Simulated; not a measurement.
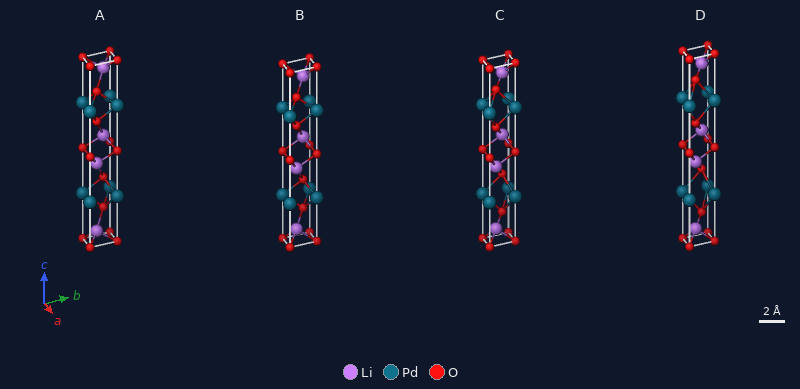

4 geometries from one relaxation of crystalline Li2PdO3 (built on the MAX phase (312) type) (coarse preliminary run), in shuffled order. Style: ball-and-stick. Shown: the cell of the calculation, slightly off an axis.

Case: MAX phase (312) type (P6_3/mmc, No. 194).

Theory: DFT PBE, scalar-relativistic, plane waves, PAW. Set-up: plane-wave cutoff 420 eV; k-point mesh 6 × 6 × 1; occupations gaussian; smearing width 0.1 eV; collinear spin; cell and atoms relaxed; force threshold 0.04 eV/Å; at most 70 steps.

Put them in the order of the run, from the start to the converged end.

D, C, B, A. They are steps 0, 1, 3, 10, at +270 meV per atom, +142 meV per atom, +49.7 meV per atom relative to the last. After 8 accepted moves (10 points after the start) the energy has fallen by 270 meV per atom. The largest force component goes from 2.4 to 0.011 eV/Å. Pressure: 6.73 GPa at the start and 0.19 GPa at the end. The SCF was repeated twice at an unchanged geometry on a basis and grid sized afresh for the cell, which shifted the energy by 11.7 meV per atom at most. The largest moves relative to the cell, 0.50 Å, are those of O atoms. Largest moves by element: O 0.50 Å, Li 0.14 Å. Pd stays in place. The volume changes by +13.8 %, with a = b 2.775 → 3.010 Å (+8.5 %), c 15.996 → 15.465 Å (−3.3 %). Among the contacts that change: Li–O 1.893 → 2.372 Å, O–Pd 2.439 → 2.157 Å, Pd–Pd 2.775 → 3.010 Å, Li–O 1.973 → 1.993 Å. Bond angles that change, for instance: O–Pd–O 97.9° → 72.6°, Pd–O–Pd 69.3° → 88.5°, O–Pd–O 69.3° → 88.5°. The space group stays P6_3/mmc (No. 194). Cost: 27 s on 1 thread of AMD EPYC 9R45 96-Core Processor (Zen 5), on a shared host, peak memory 0.52 GiB.

Limits of the set-up: the k-point mesh may be coarse for a cell with partly filled bands.
